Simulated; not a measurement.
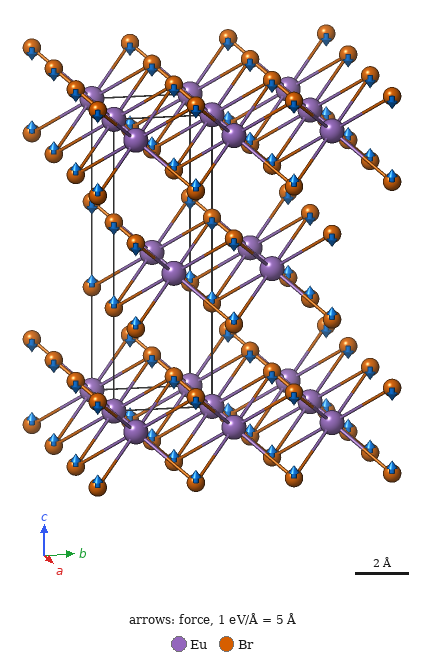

Starting geometry of a crystal of EuBr$_{2}$ (built on the MoSi2 type) with the computed forces as blue arrows. A ball-and-stick model of the conventional cell (2 times the calculation's cell), repeated 2 × 2 × 1 with one cell outlined, seen slightly off an axis. Lengths and directions refer to the drawn axes.

Case: volume 27.990 Å^3/atom.

Theory: DFT PBE+U, scalar-relativistic, plane waves, PAW. (plane-wave cutoff 420 eV; k-point mesh 8 × 8 × 8; occupations gaussian; smearing width 0.05 eV; U Eu 6.0 eV; collinear spin; cell relaxed at fixed volume; force threshold 0.01 eV/Å; at most 40 steps)

**What follows when this structure is relaxed?**

It isn't relaxed: the largest force vector, on Br atoms, is 0.10 eV/Å. The atoms end up moving mostly along the starting forces (cosine between the two patterns 1.00). The largest moves relative to the cell, 0.031 Å, are those of Br atoms. Eu stays in place. The drawn cell changes at constant volume: a = b 3.839 → 3.800 Å (−1.0 %), c 11.397 → 11.628 Å (+2.0 %). Some distances before and after: Br–Eu 3.187 → 3.166 Å. The space group stays I4/mmm (No. 139). Over 4 accepted moves (5 points after the start) the energy falls by 1.5 meV per atom. Largest force component: 0.1 eV/Å at the start, 0.0027 eV/Å at the end. The pressure goes from 2.77 to 3.28 GPa. At 1 point the geometry stayed and the basis and grid were re-selected for the new cell (energy shift of less than 0.05 meV per atom at most each time). The run took 120 s on 2 threads of Arm Neoverse N1 (shared host), peak memory 0.58 GiB.
